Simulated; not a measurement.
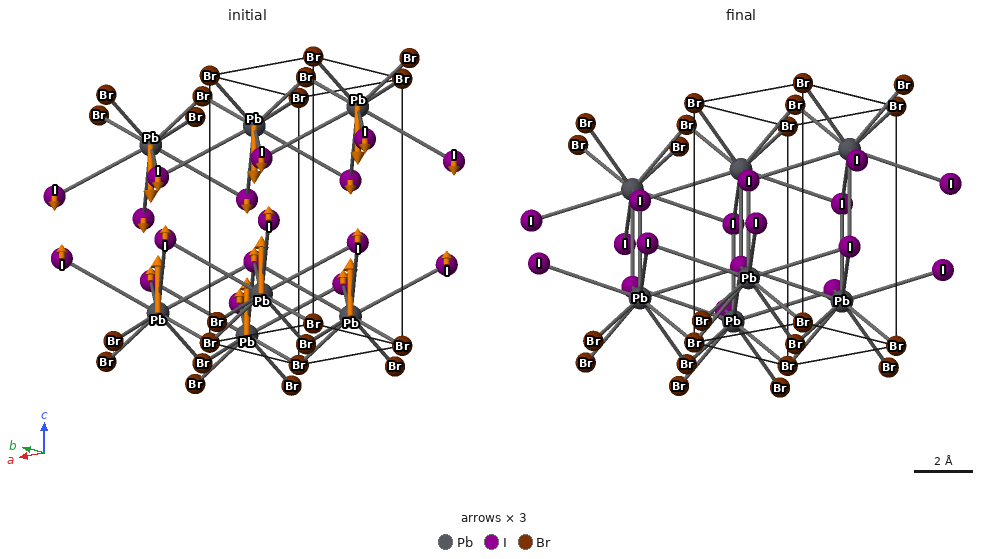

The structure of solid PbIBr (built on the SmBrO type) (coarse preliminary run) before (left) and after (right) a relaxation, at one scale. The orange arrows give the displacements (the part carried along by the change of the cell is left out), magnified 3 times.

The picture is a ball-and-stick view of the cell of the calculation, repeated 2 × 1 × 1 with one cell outlined, seen from a free direction.

Case: SmBrO type (P4/nmm, No. 129).

Level of theory: DFT PBE, scalar-relativistic, plane waves, PAW. Settings: plane-wave cutoff 420 eV; k-point mesh 4 × 4 × 2; occupations gaussian; smearing width 0.1 eV; no spin polarisation; cell and atoms relaxed; force threshold 0.04 eV/Å; at most 70 steps.

What changed between the two?

The largest moves relative to the cell, 0.69 Å, are those of Pb atoms. By element the largest moves are Pb 0.69 Å, I 0.17 Å. Br stays in place. Cell: a = b 4.730 → 4.963 Å (+4.9 %), c 9.476 → 8.494 Å (−10.4 %). Volume −1.3 %. Among the contacts that change: I–Pb 4.820 → 3.457 Å, Br–Pb 2.742 → 3.147 Å, I–Pb 3.838 → 3.698 Å. Among the angles between lasting bonds that change: Br–Pb–Br 119.2° → 104.1°, Pb–Br–Pb 119.2° → 104.1°, Pb–Br–Pb 104.8° → 112.2°. The space group stays P4/nmm (No. 129). Over 9 accepted moves (10 points after the start) the energy falls by 441 meV per atom. Largest force component: 4.2 eV/Å at the start, 0.032 eV/Å at the end. The pressure goes from 7.98 to −0.25 GPa. The SCF was repeated once at an unchanged geometry on a basis and grid sized afresh for the cell, which shifted the energy by less than 0.05 meV per atom at most. The run took 75 s on 1 thread of Arm Neoverse V2, on a shared host, peak memory 0.49 GiB.
